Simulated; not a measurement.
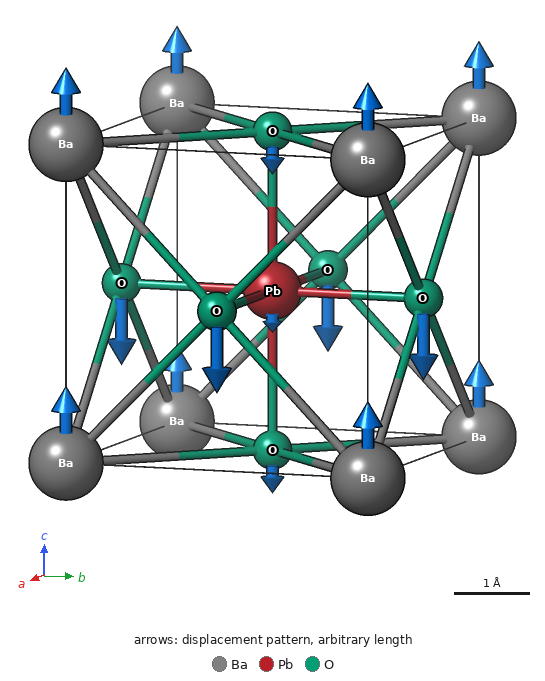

The lowest optical mode of crystalline BaPbO3 (a generated structure) at a fixed volume, space group Pm-3m (No. 221), at the zone centre. Displacements are drawn as blue arrows; their common scale and sign are arbitrary. The picture is a ball-and-stick view of the cell of the calculation, seen slightly off an axis.

Method: DFT r2SCAN, scalar-relativistic, plane waves, PAW. Set-up: plane-wave cutoff 500 eV; k-point mesh 8 × 8 × 8; occupations fermi dirac; smearing width 0.15 eV; no spin polarisation.

The frequencies depend somewhat on the k-mesh and the smearing.

### Is the structure stable against all modes at this point?

Yes: this softest mode has a real frequency, and so have all others here. That speaks for this wave vector alone: the rest of the zone isn't judged here. This is the T₁u mode (triply degenerate; one member of the set is drawn) at 75 cm⁻¹, the lowest optical level, infrared-active by symmetry. All motion is along c; the kinetic energy is shared as Ba 57 %, O 29 %, Pb 14 %. In this calculation the crystal has no gap, so free carriers would screen its infrared response.

The r2SCAN phonon run behind this took 19 min on 2 threads of Intel Xeon at 2.5 GHz (Skylake/Cascade Lake), with a peak memory of 4.7 GiB. Command: `dft run input.yaml --threads 2 --pin off --max-ram 5120MiB --backend cpu --events-out ev --progress --plain --runs-dir out`. The host was shared with other jobs. The program was a development build.
